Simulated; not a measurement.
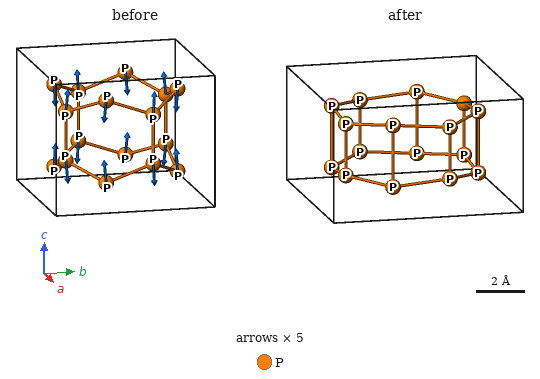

The structure of solid P (a generated structure, set up in I4/mcm) (coarse preliminary run) before (left) and after (right) a relaxation, at one scale. The blue arrows give the displacements (the part carried along by the change of the cell is left out), 5 times their true length.

Style: ball-and-stick. Shown: the conventional cell (2 times the calculation's cell), slightly off an axis. Lengths and directions refer to the drawn axes.

Computed with DFT PBE, scalar-relativistic, plane waves, PAW. Set-up: plane-wave cutoff 420 eV; k-point mesh 4 × 4 × 4; occupations gaussian; smearing width 0.1 eV; no spin polarisation; cell and atoms relaxed; force threshold 0.04 eV/Å; at most 70 steps.

**Describe what moved and what it gained.**

The largest moves relative to the cell, 0.20 Å, are those of P atoms. The drawn cell changes as follows: a = b 6.887 → 8.219 Å (+19.3 %), c 5.682 → 4.895 Å (−13.9 %); the volume changes by +22.7 %. Near-neighbour distances that change, for instance: P–P 3.559 → 2.664 Å, P–P 2.887 → 3.491 Å, P–P 2.164 → 2.478 Å, P–P 2.109 → 2.331 Å. Among the angles between lasting bonds that change: P–P–P 109.9° → 95.3°, P–P–P 109.4° → 95.0°, P–P–P 120.9° → 133.9°. The space group stays I4/mcm (No. 140). After 13 accepted moves (16 points after the start) the energy has fallen by 687 meV per atom. The largest force component goes from 0.73 to 0.0077 eV/Å. The pressure goes from 22.78 to 0.01 GPa. The line search rejected the trial step at point 7 of the run, counted from 0. The SCF was repeated twice at an unchanged geometry on a basis and grid sized afresh for the cell, which shifted the energy by 12.8 meV per atom at most.

Time and hardware: the PBE cell relaxation behind this (8 atoms in its input) needed 65 s of wall time on one thread of Arm Neoverse V1, with a peak memory of 0.41 GiB. The command was `dft run input.yaml --threads 1 --pin off --max-ram 2560MiB --backend cpu --events-out ev --progress --plain --runs-dir out`. The host was shared with other jobs. The program was a development build.
